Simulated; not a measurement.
Consider Te₂Mo.

```
CELL_PARAMETERS angstrom
7.61248 0.00000 0.05728
0.00000 4.41941 0.00000
-2.60426 0.00000 9.27045
ATOMIC_POSITIONS crystal
Te 0.37895 0.50000 0.64036
Te 0.87895 0.00000 0.64036
Te 0.20349 0.50000 0.10601
Te 0.70349 0.00000 0.10601
Te 0.29651 0.00000 0.89399
Te 0.79651 0.50000 0.89399
Te 0.12105 0.00000 0.35964
Te 0.62105 0.50000 0.35964
Mo 0.39833 0.00000 0.19269
Mo 0.89833 0.50000 0.19269
Mo 0.10167 0.50000 0.80731
Mo 0.60167 0.00000 0.80731
```

Space group C2/m; a cell that goes back to a database of computed crystals (as listed there, or changed since), not necessarily the ambient phase; started from the K2O-12 prototype, which need not be the ambient phase; computed without spin polarisation.

These are results of DFT, r2SCAN+rVV10, plane waves, PAW, not measurements.

**Predict the valence pseudo-density and electron localisation function between the atoms.**

Te–Mo (2.67 Å): ρ is about 0.49 e/Å³ halfway; the ELF peaks at about 0.65 between the atoms.
Te–Mo (2.77 Å): ρ at the midpoint is about 0.44 e/Å³; the ELF peaks at about 0.70 between the atoms.
Te–Mo (2.97 Å): the density is about 0.31 e/Å³ at the midpoint; the ELF peaks at about 0.70 in the valence shell of Te, 1.3 Å from its nucleus, and is about 0.55 at the midpoint.

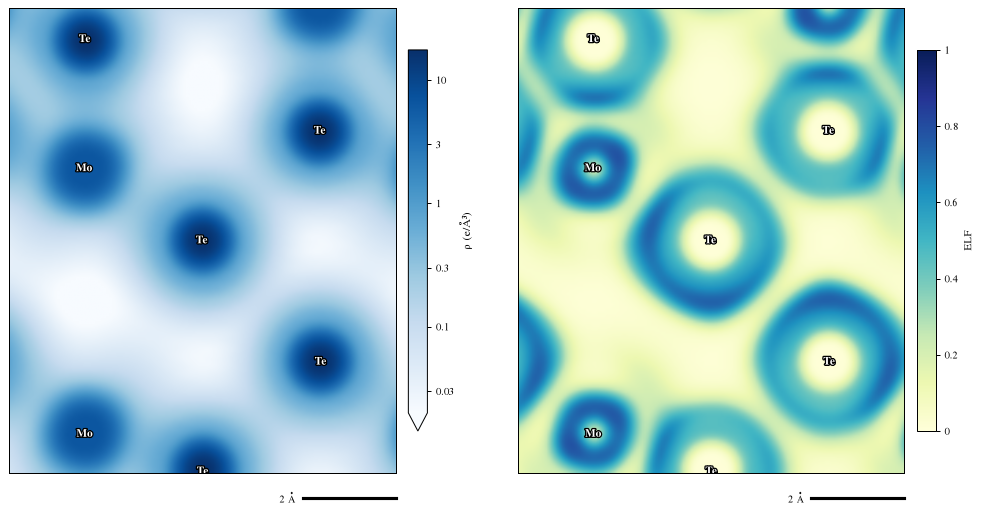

Computed valence pseudo-density and electron localisation function on the (010) plane of the conventional cell, in this order. 

In a PAW calculation such maps are meaningful between the atoms, not at the nuclei.

The r2SCAN+rVV10 single point behind this (6 atoms in its input) took 38 s on 2 threads of AMD EPYC 7R13 (Zen 3), with a peak memory of 1.4 GiB. The command was `dft run input.yaml --threads 2 --pin off --max-ram 20275MiB --backend cpu --events-out ev --progress --plain --runs-dir out`. The host was shared with other jobs. The program was a development build.
